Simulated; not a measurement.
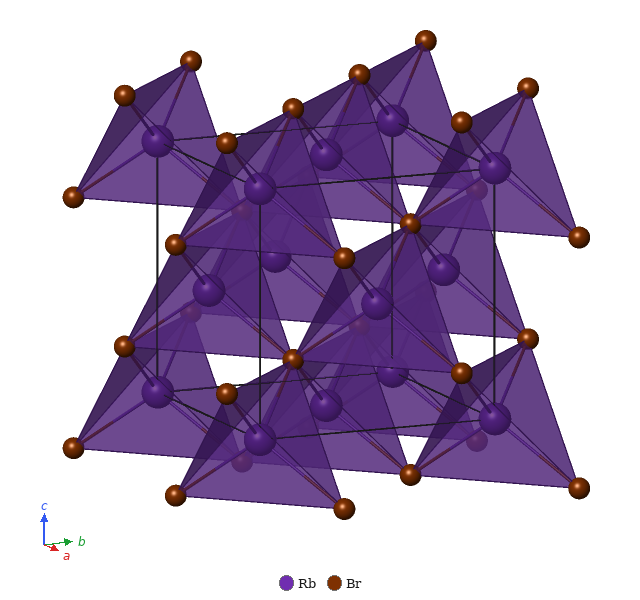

Crystal structure, polyhedral style, seen slightly off an axis. One conventional unit cell is framed, with atoms on its boundary repeated. Some neighbours outside the box are added.

RbBr, zinc blende (sphalerite type), space group F-43m (No. 216), a = 8.049 Å, b = 8.049 Å, c = 8.049 Å, α = 90.00°, β = 90.00°, γ = 90.00°. The structure was taken from a structure type filled with these elements by a generator (whether the compound takes this form wasn't checked). The cell was then strained or its atoms displaced on purpose. The program was used for an electronic-structure calculation on it.

This one geometry was computed with an electronic-structure code (DFT, plane waves, PAW) at three levels of theory: r2SCAN, HSE06 and PBE. It was relaxed with r2SCAN and then strained.

**How does the band gap change with the level of theory?**

PBE: a gap of 3.91 eV, indirect; r2SCAN: a gap of 4.52 eV, indirect; HSE06: a gap of 4.99 eV, indirect.

**Collect the results in a table.**

| level | cutoff (eV) | k-mesh of the run's cell | gap (eV) | pressure (GPa) |
| --- | --- | --- | --- | --- |
| r2SCAN | 500 | 6×6×6 | 4.52 | -0.8 |
| HSE06 | 420 | 4×4×4 | 4.99 | -0.7 |
| PBE | 420 | 6×6×6 | 3.91 | -0.6 |

Gaps are taken on the k-mesh, the band path or extra points of each run.

Wall time of the runs with 2 atoms in the input: PBE single point, 1.2 s; r2SCAN single point, 2.9 s; HSE06 single point, 23 s. They ran on 4 threads of Arm Neoverse V1. Launch command: `dft run input.yaml --threads 4 --pin off --max-ram 4608MiB --backend cpu --events-out ev --progress --plain --runs-dir out`. This isn't a like-for-like benchmark. The hosts were shared with other jobs. The program was a development build.
